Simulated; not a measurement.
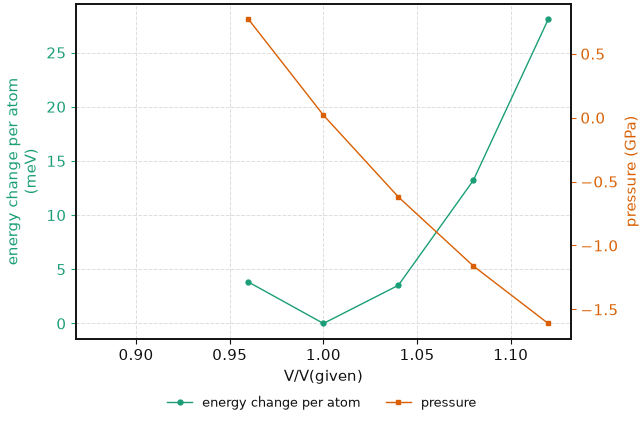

The figure shows the energy change per atom and pressure against V/V(given) for Ca, space group P6_3/mmc (No. 194).

Cell as given: a = 3.906 Å, b = 3.906 Å, c = 12.810 Å, α = 90.00°, β = 90.00°, γ = 120.00°; 4 atoms.

Calculation: plane-wave DFT, scalar-relativistic PAW made under PBE with cores redone for the functional, no dispersion; the given relaxed cell is scaled uniformly, energy at zero smearing counts from the unscaled cell, pressure at the given Fermi-Dirac smearing is positive in compression. Level: PBE, no spin polarisation.

- wave cutoff: 420 eV
- smearing width: 0.1 eV
- k mesh: 11×11×3

V(given) is 42.30 Å³/atom.

The points at V/V(given) 0.88 and 0.92 are left out of the plot. What values does the calculation give there?

```csv
V/V(given),energy change per atom (meV),pressure (GPa)
0.88,39.28,2.75
0.92,16.37,1.68
```

Time and hardware: 7 timed runs behind this (PBE equation of state; inputs of 4 atoms) took 9.2 to 15 s of wall time each (median 12 s), on one thread of Intel Xeon Platinum 8259CL (Skylake/Cascade Lake). The hosts were shared, and the program was a development build.
